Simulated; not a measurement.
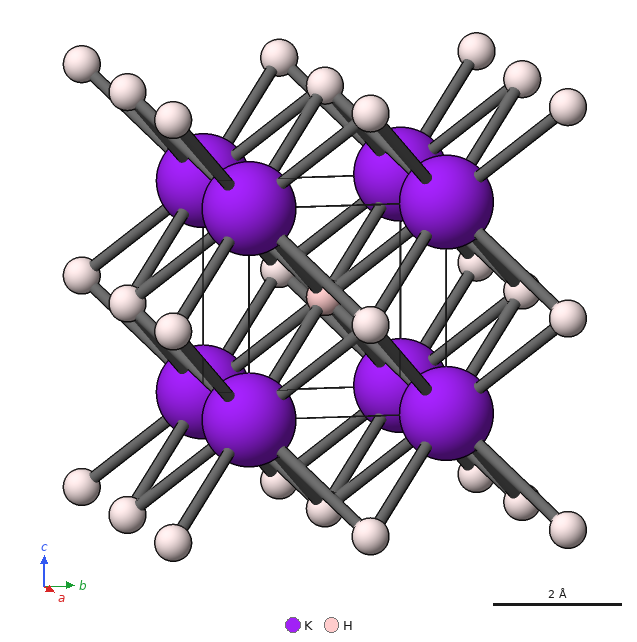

Shown here is a ball-and-stick view of the crystal, taken slightly off an axis. Lines trace the edges of the conventional unit cell. The bonded neighbours beyond the faces are included, in fainter colours.

KH, space group P4/mmm (No. 123), a = 3.182 Å, b = 3.182 Å, c = 3.353 Å, α = 90.00°, β = 90.00°, γ = 90.00°. The cell started as a structure type filled with these elements by a generator (whether the compound takes this form wasn't checked). The cell was then strained or its atoms displaced on purpose. The program was used for an electronic-structure calculation on it.

This one geometry was computed with an electronic-structure code (DFT, plane waves, PAW) at three levels of theory: HSE06, r2SCAN and PBE. It was relaxed with r2SCAN and then strained.

Question: How does the band gap change with the level of theory?

Answer: PBE: a gap of 2.22 eV, indirect; r2SCAN: a gap of 2.80 eV, indirect; HSE06: a gap of 3.20 eV, indirect.

Question: Collect the results in a table.

Answer:
| level | cutoff (eV) | k-mesh of the run's cell | gap (eV) | pressure (GPa) |
| --- | --- | --- | --- | --- |
| HSE06 | 420 | 6×6×6 | 3.20 | 3.0 |
| r2SCAN | 500 | 8×8×8 | 2.80 | 2.5 |
| PBE | 420 | 8×8×8 | 2.22 | 3.3 |

Gaps are taken on the k-mesh, the band path or extra points of each run.

Wall time of the runs with 2 atoms in the input: PBE single point, 1.4 s; r2SCAN single point, 2.8 s; HSE06 single point, 44 s. They ran on 4 threads (processor not recorded). Launch command: `dft run input.yaml --threads 4 --pin off --max-ram 3686MiB --backend cpu --events-out ev --progress --plain --runs-dir out`. This isn't a like-for-like benchmark. The program was a development build.
